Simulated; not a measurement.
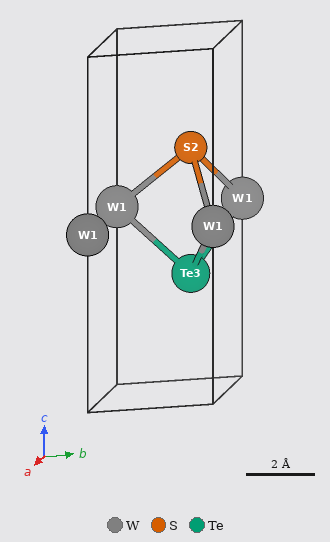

Fig. 1: The input geometry of the first run (ball-and-stick view of the cell of the calculation, with the vacuum cut short, seen slightly off an axis; atoms are numbered from 1 in the order of the input). An atom can appear more than once, as a periodic image.

## WTeS: one change and its effect

System: WTeS (slab, 3 atoms in the cell).
Method of the first run: DFT, PBE, plane waves, PAW, no spin polarisation.

Text and figures count atoms from 1; the logs count them from 0 in places.

## The input, the first run
```yaml
crystal:
  lattice:
    - [3.9, 0.0, 0.0]
    - [-1.95, 3.3774990748, 0.0]
    - [0.0, 0.0, 22.0]
  atoms:
    - { symbol: W, position: [0.0, 0.0, 0.5] }
    - { symbol: S, position: [0.3333333333, 0.6666666667, 0.5872727273] }
    - { symbol: Te, position: [0.3333333333, 0.6666666667, 0.4127272727] }
  periodic: [true, true, false]
kpoints:
  mp_grid: { grid: [9, 9, 1] }
scf:
  occupations: { method: fermi_dirac, width: 0.02 }
hamiltonian:
  xc: pbe
  pseudopotentials: { kind: paw }
output:
  forces: true
  stress: true
relax:
  f_tol: 0.01
  max_steps: 60
  cell: {}
basis:
  ecutwfc: "800 eV"
```

Launched with:
```bash
dft run input.yaml --threads 1 --pin off --max-ram 3584MiB --backend cpu --events-out ev --progress --plain --runs-dir out
```

Hardware: 1 thread of AMD EPYC (Zen 5), 32 GiB of memory available, shared host.

## Output, shortened to warnings, some set-up lines, iterations and results (the first run)
```
Warning: crystal.periodic: the lattice vector that does not repeat stood 0.000° off the slab's normal, 22.000 Å along it as the deck builds it. The run solves the slab on a vector along the normal, 31.480 Å long, with every atom where it was (on the deck's vector they left 18.16 Å outside them, and the widest stretch free of ions among them is 1.92 Å). A fractional position that the run reports …
Basis set: ecut = 800 eV, 21151 PW (Γ), exchange–correlation on 72×72×600 points (8 copies of the dense FFT grid, shifted against one another)
Symmetry: 6 space group operations
k-points: 12 of 81 (time reversal used)
Initial density: superposition of atomic densities (neutral atoms: chi_scale 0, normalization atom), corrected by the library's trained network
[...]
SCF iter   1: F=—  HF=-18264.729225 eV  |F-HF|=—  |Δ(HF+E_count)|=         —  Δρ=3.59e-3  dr2=3.23e-1  ethr=1.77e-3  ⟨swp⟩=14.8  Hψ=2063  notcnv=0
SCF iter   2: F=—  HF=-18264.807113 eV  |F-HF|=—  |Δ(HF+E_count)|=   7.79e-2  Δρ=6.75e-3  dr2=1.21e0  ethr=8.96e-4  ⟨swp⟩=3.7  Hψ=519  notcnv=0  recentre
SCF iter   3: F=—  HF=-18264.712646 eV  |F-HF|=—  |Δ(HF+E_count)|=   9.45e-2  Δρ=1.28e-3  dr2=7.45e-3  ethr=8.96e-4  ⟨swp⟩=2.9  Hψ=416  notcnv=0
SCF iter   4: F=—  HF=-18264.714937 eV  |F-HF|=—  |Δ(HF+E_count)|=   2.29e-3  Δρ=3.85e-4  dr2=5.02e-3  ethr=2.07e-5  ⟨swp⟩=3.1  Hψ=643  notcnv=0
SCF iter   5: F=—  HF=-18264.714594 eV  |F-HF|=—  |Δ(HF+E_count)|=   3.42e-4  Δρ=3.33e-4  dr2=1.21e-3  ethr=1.39e-5  ⟨swp⟩=2.0  Hψ=348  notcnv=0
[... 77 lines ...]
SCF iter   5: F=—  HF=-18267.961920 eV  |F-HF|=—  |Δ(HF+E_count)|=  9.82e-11  Δρ=1.70e-7  dr2=3.08e-10  ethr=5.92e-12  ⟨swp⟩=2.6  Hψ=337  notcnv=0
SCF iter   6: F=—  HF=-18267.961920 eV  |F-HF|=—  |Δ(HF+E_count)|=  7.28e-12  Δρ=8.91e-8  dr2=3.48e-11  ethr=1.00e-12  ⟨swp⟩=2.6  Hψ=415  notcnv=0
SCF iter   7: F=-18267.961920 eV  HF=-18267.961920 eV  |F-HF|=3.64e-12  |Δ(HF+E_count)|=  2.18e-11  Δρ=2.67e-8  dr2=3.72e-12  ethr=1.00e-12  ⟨swp⟩=10.7  Hψ=1722  notcnv=0
SCF 9 converged in 7 iterations: F = -18267.961920 eV  dr2 = 3.72e-12
relax step   9: F+E_penalty+E_count = -18267.96191959 eV  Δ(F+E_penalty+E_count) = +8.107e-5 eV  max|allowed force component| = 1.861e-3 eV/Å  Δτ_max = 0.0000 Å  P = -0.007 …
basis re-selected at this cell: Δ(F+E_penalty+E_count) = +8.107e-5 eV, ΔP = +0.000 N/m vs the last step (what re-selecting the basis moved, of the pressure what is left beyond the Pulay correction that the steps carried, after the strain that the cell walked since its last selection, with what the …
SCF converged after 7 iterations
Free energy (F): -18267.961920 eV
Harris-Foulkes:  -18267.961920 eV  (|F-HF|=3.64e-12)
Internal energy: -18267.961920 eV  (E = F + TS)
E sigma→0 (E₀):  -18267.961920 eV
Fermi energy:    -4.383687 eV
--- Per-component energies (eV) ---
  E_band       = -1019.213971
  E_kinetic    = 738.330625
  E_local      = -77142.940920  (includes V_loc(G=0)·N_el)
  E_nonlocal   = -280.625347
  E_hartree    = 38303.702566
  E_xc         = -488.402884
  E_vxc        = -430.516214  (∫ρ·V_xc dr)
  E_paw        = -13825.683180  (= ΣΔE_a)
  E_vpaw       = -510.867181  (= ΣTr[D̂ρ^β])
  E_aug_tail   = 0.000017  (compensation charges beyond the density's cutoff)
  E_ewald      = 34427.657205
  E_smearing   = -0.000000  (= −TS)
  E_closure    = 0.000000  (closes the sum)
  Σ components = -18267.961920   (vs F -18267.961920, Δ=0.00e0)
--- Forces (eV/Å), atoms counted from 1 ---
  atom   1  W      0.00000000     0.00000000     0.00186054
  atom   2  S      0.00000000     0.00000000    -0.00117529
  atom   3  Te    -0.00000000    -0.00000000    -0.00068549
  max |Σ_I F_I| component: 2.34e-7 eV/Å
--- 2D stress c σ (N/m, compression-positive) ---
       -0.006855       0.000000      -0.000000
        0.000000      -0.006855      -0.000000
       -0.000000      -0.000000      -0.000000
  P = ½ c Tr σ = -0.0069 N/m
--- Relaxed structure (8 steps of the walk, 8 accepted, 1 SCFs on fresh bases) ---
  F+E_penalty+E_count = -18267.96191959 eV   max|allowed force component| = 1.861e-3 eV/Å   (the final SCF, on the basis selected at the relaxed cell)
  cell:  # Å, volume = 309.0426 Å³
    - [3.36687092705499, 0.0, -4.7672411157228364e-80]
    - [-1.683435463527495, 2.9157957540928847, -9.727489834624137e-80]
    - [-3.848019239320316e-79, -1.1288167568465874e-78, 31.480000002400004]
  atoms:
[...]
```

The second run used a changed input.

## The two runs side by side

| quantity | the first run | the second run |
| --- | --- | --- |
| outcome | converged | converged |
| free energy per atom (eV) | −6089.3206 | −6089.3197 |
| largest force (eV/Å) | 0.002 | 0.002 |
| SCF iterations | 69 | 68 |
| irreducible k-points | 12 | 12 |
| wall time (shared host) | 86 s | 28 s |

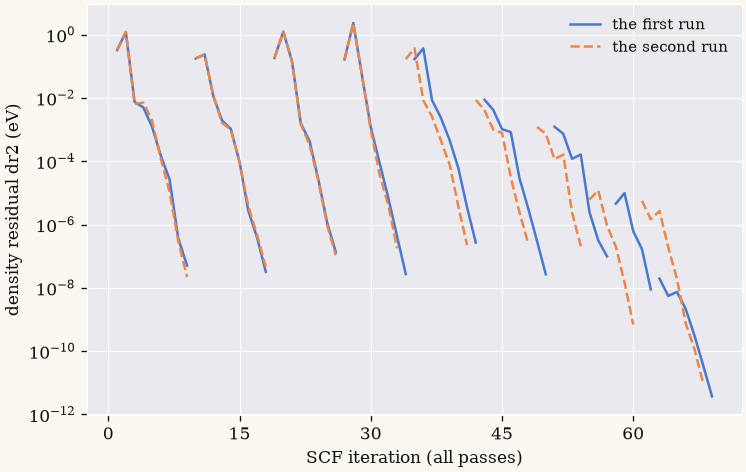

Fig. 2: Convergence of the two runs: density residual dr2 against the SCF iteration. A break in a curve parts two SCF passes. The first run takes 69 iterations in all, and the second run takes 68.

Which change of the input explains these differences?

The change (lines with − go, lines with + come):
```diff
-basis:
-  ecutwfc: "800 eV"
```

The free energy of the second run is 0.9 meV per atom higher, which measures how much it depends on this numerical setting. More plane waves can only lower the energy of a fixed Hamiltonian, so the higher cutoff gives the lower value. The SCF takes 68 iterations over all geometry steps against 69. On the same kind of shared host the second run took about 0.32 times as long.

## Output, shortened to warnings, some set-up lines, iterations and results (the second run)
```
Warning: crystal.periodic: the lattice vector that does not repeat stood 0.000° off the slab's normal, 22.000 Å along it as the deck builds it. The run solves the slab on a vector along the normal, 31.480 Å long, with every atom where it was (on the deck's vector they left 18.16 Å outside them, and the widest stretch free of ions among them is 1.92 Å). A fractional position that the run reports …
Basis set: ecut = 420 eV, 8217 PW (Γ), exchange–correlation on 54×54×432 points (8 copies of the dense FFT grid, shifted against one another)
Symmetry: 6 space group operations
k-points: 12 of 81 (time reversal used)
Initial density: superposition of atomic densities (neutral atoms: chi_scale 0, normalization atom), corrected by the library's trained network
[...]
SCF iter   1: F=—  HF=-18264.726525 eV  |F-HF|=—  |Δ(HF+E_count)|=         —  Δρ=3.60e-3  dr2=3.26e-1  ethr=1.77e-3  ⟨swp⟩=14.4  Hψ=2011  notcnv=0
SCF iter   2: F=—  HF=-18264.806534 eV  |F-HF|=—  |Δ(HF+E_count)|=   8.00e-2  Δρ=6.81e-3  dr2=1.22e0  ethr=9.05e-4  ⟨swp⟩=3.4  Hψ=511  notcnv=0  recentre
SCF iter   3: F=—  HF=-18264.710150 eV  |F-HF|=—  |Δ(HF+E_count)|=   9.64e-2  Δρ=1.26e-3  dr2=6.58e-3  ethr=9.05e-4  ⟨swp⟩=2.8  Hψ=414  notcnv=0
SCF iter   4: F=—  HF=-18264.713034 eV  |F-HF|=—  |Δ(HF+E_count)|=   2.88e-3  Δρ=4.13e-4  dr2=7.06e-3  ethr=1.83e-5  ⟨swp⟩=3.1  Hψ=650  notcnv=0
SCF iter   5: F=—  HF=-18264.712669 eV  |F-HF|=—  |Δ(HF+E_count)|=   3.65e-4  Δρ=3.79e-4  dr2=1.93e-3  ethr=1.83e-5  ⟨swp⟩=2.1  Hψ=348  notcnv=0
[... 76 lines ...]
SCF iter   6: F=—  HF=-18267.959156 eV  |F-HF|=—  |Δ(HF+E_count)|=  3.46e-10  Δρ=7.86e-7  dr2=7.45e-10  ethr=5.19e-11  ⟨swp⟩=3.1  Hψ=421  notcnv=0
SCF iter   7: F=—  HF=-18267.959156 eV  |F-HF|=—  |Δ(HF+E_count)|=  3.53e-10  Δρ=1.80e-7  dr2=1.14e-10  ethr=2.07e-12  ⟨swp⟩=3.0  Hψ=547  notcnv=0
SCF iter   8: F=-18267.959156 eV  HF=-18267.959156 eV  |F-HF|=4.37e-11  |Δ(HF+E_count)|=  7.28e-11  Δρ=5.62e-8  dr2=9.44e-12  ethr=1.00e-12  ⟨swp⟩=9.3  Hψ=1995  notcnv=0
SCF 9 converged in 8 iterations: F = -18267.959156 eV  dr2 = 9.44e-12
relax step   9: F+E_penalty+E_count = -18267.95915642 eV  Δ(F+E_penalty+E_count) = +1.982e-3 eV  max|allowed force component| = 2.292e-3 eV/Å  Δτ_max = 0.0000 Å  P = -0.014 …
basis re-selected at this cell: Δ(F+E_penalty+E_count) = +1.982e-3 eV, ΔP = -0.008 N/m vs the last step (what re-selecting the basis moved, of the pressure what is left beyond the Pulay correction that the steps carried, after the strain that the cell walked since its last selection, with what the …
SCF converged after 8 iterations
Free energy (F): -18267.959156 eV
Harris-Foulkes:  -18267.959156 eV  (|F-HF|=4.37e-11)
Internal energy: -18267.959156 eV  (E = F + TS)
E sigma→0 (E₀):  -18267.959156 eV
Fermi energy:    -4.384158 eV
--- Per-component energies (eV) ---
  E_band       = -1019.193401
  E_kinetic    = 738.261993
  E_local      = -77130.146812  (includes V_loc(G=0)·N_el)
  E_nonlocal   = -280.581288
  E_hartree    = 38297.307003
  E_xc         = -488.386055
  E_vxc        = -430.495124  (∫ρ·V_xc dr)
  E_paw        = -13825.686926  (= ΣΔE_a)
  E_vpaw       = -510.845954  (= ΣTr[D̂ρ^β])
  E_aug_tail   = -0.000235  (compensation charges beyond the density's cutoff)
  E_ewald      = 34421.273165
  E_smearing   = -0.000000  (= −TS)
  E_closure    = 0.000000  (closes the sum)
  Σ components = -18267.959156   (vs F -18267.959156, Δ=0.00e0)
--- Forces (eV/Å), atoms counted from 1 ---
  atom   1  W     -0.00000000    -0.00000000     0.00229247
  atom   2  S      0.00000000     0.00000000    -0.00070175
  atom   3  Te    -0.00000000     0.00000000    -0.00158913
  max |Σ_I F_I| component: 1.59e-6 eV/Å
--- 2D stress c σ (N/m, compression-positive) ---
       -0.014271       0.000000      -0.000000
        0.000000      -0.014271      -0.000000
       -0.000000      -0.000000      -0.000000
  P = ½ c Tr σ = -0.0143 N/m
--- Relaxed structure (8 steps of the walk, 8 accepted, 1 SCFs on fresh bases) ---
  F+E_penalty+E_count = -18267.95915642 eV   max|allowed force component| = 2.292e-3 eV/Å   (the final SCF, on the basis selected at the relaxed cell)
  cell:  # Å, volume = 309.0999 Å³
    - [3.3671832239761113, 0.0, -9.756382390340683e-80]
    - [-1.6835916119880556, 2.9160662111601, -5.248544600036851e-80]
    - [-7.875151735115129e-79, -9.438630057307245e-79, 31.480000002400004]
  atoms:
[...]
```

For both runs: Spin–orbit coupling is left out, which matters for W.
